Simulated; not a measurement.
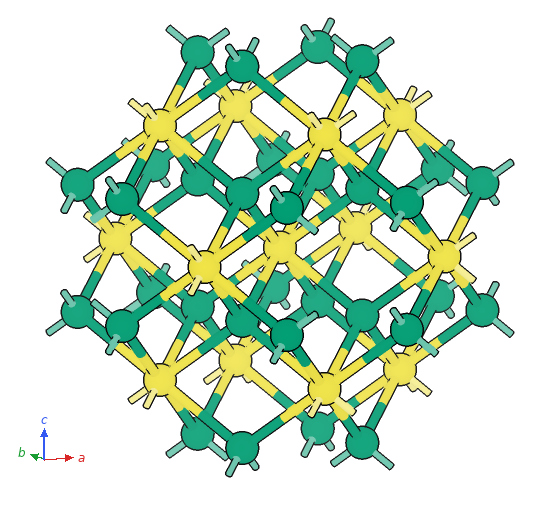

The picture shows a finite piece of the underlying net of a crystal structure, nodes on the atoms' positions. Nodes are coloured by topological kind. Edges to nodes outside the piece are drawn as stubs.

What net is this?

Answer. A binodal (4,8)-connected, three-periodic net. It is the flu net, known from fluorite.

Give point symbol and coordination sequence of each kind of node.

Answer. 4-connected node: 4^6, sequence 4, 22, 24, 82, 64, 182; 8-connected node: 4^12.6^12.8^4, sequence 8, 12, 48, 42, 128, 92.

Where the net comes from. TiO₂ (space group Fm-3m, No. 225). Coordinates: the end point of a relaxation with DFT, PBE, plane waves, PAW; the starting structure was generated, so it need not be a known form of this composition. Bonds are taken as O–Ti below 2.4 Å. Simplification: prune 0- and 1-connected atoms, fold 2-connected ones into links. O is a 4-connected node; Ti is an 8-connected node, in the ratio 2:1.

The PBE relaxation behind this (3 atoms in its input) needed 4.5 s (wall time) on 2 threads of Arm Neoverse V1. Command: `dft run input.yaml --threads 2 --pin off --max-ram 2211MiB --backend cpu --events-out ev --progress --plain --runs-dir out`. The host was shared, so the time is rough. The program was a development build.
